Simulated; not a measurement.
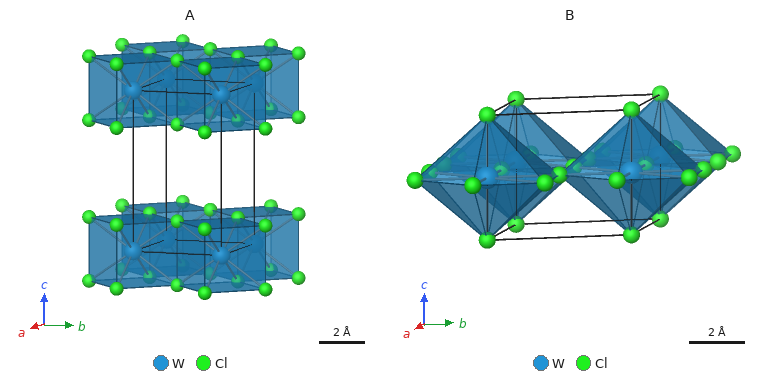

Two structures of WCl4, each relaxed to rest (conventional cells in solid outline, small ones repeated, not to one scale). Method: DFT PBE, scalar-relativistic, plane waves, PAW, with collinear spins.

Question: Identify the two structures.

Answer: A: 5 atoms a cell on a primitive tetragonal lattice, P4/mmm. B: 5 atoms a cell on a primitive hexagonal lattice, P6/mmm.

Question: Compare their energies: which is lower?

Answer: A is lower, by 657 meV/atom at this level of theory (energies at zero smearing). Volumes: A 26.4, B 25.0 Å³/atom.

One or both may be structure types tried for this composition rather than known phases.

Time and hardware: of two timed runs behind this (PBE cell relaxation), the shorter took 67 s of wall time and the longer 2.5 min, on one thread of Arm Neoverse V2 or Intel Xeon 6975P-C (Granite Rapids). Shared hosts; development build.
